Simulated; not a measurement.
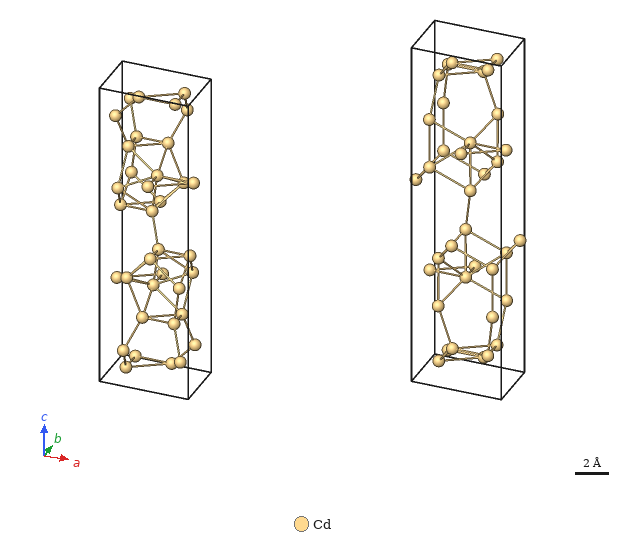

Two geometries of solid Cd (built on the alpha-boron_166 type) (coarse preliminary run), drawn at one scale. One is the start of a relaxation, the other its converged end. The picture is a ball-and-stick view of the conventional cell (3 times the calculation's cell), seen slightly off an axis. Lengths and directions refer to the drawn axes.

These are results of DFT PBEsol, scalar-relativistic, plane waves, PAW, not measurements. Set-up: plane-wave cutoff 420 eV; k-point mesh 3 × 3 × 3; occupations gaussian; smearing width 0.1 eV; no spin polarisation; cell and atoms relaxed; force threshold 0.04 eV/Å; at most 70 steps.

**Which one is relaxed?**

The right one is the relaxed one. Case: alpha-boron type (R-3m, No. 166). Over 14 accepted moves (17 points after the start) the energy falls by 565 meV per atom. Largest force component: 3.4 eV/Å at the start, 0.016 eV/Å at the end. The pressure goes from 21.20 to 0.07 GPa. The line search rejected the trial step at point 5 of the run, counted from 0. The SCF was repeated twice at an unchanged geometry on a basis and grid sized afresh for the cell, which shifted the energy by 8.1 meV per atom at most. The largest moves relative to the cell, 1.05 Å, are those of Cd atoms. The drawn cell changes as follows: a = b 7.203 → 7.297 Å (+1.3 %), c 18.425 → 20.957 Å (+13.7 %); the volume changes by +16.7 %. Some distances before and after: Cd–Cd 2.568 → 4.418 Å, Cd–Cd 4.634 → 2.879 Å, Cd–Cd 2.614 → 3.023 Å, Cd–Cd 2.637 → 3.001 Å. New near contacts form: Cd–Cd (4.63 → 2.88 Å). Near contacts open: Cd–Cd (2.57 → 4.42 Å). Among the angles between lasting bonds that change: Cd–Cd–Cd 129.2° → 161.0°, Cd–Cd–Cd 124.0° → 107.6°, Cd–Cd–Cd 107.0° → 99.3°. The space group stays R-3m (No. 166). The run took of the order of 6 core-minutes on a shared host.
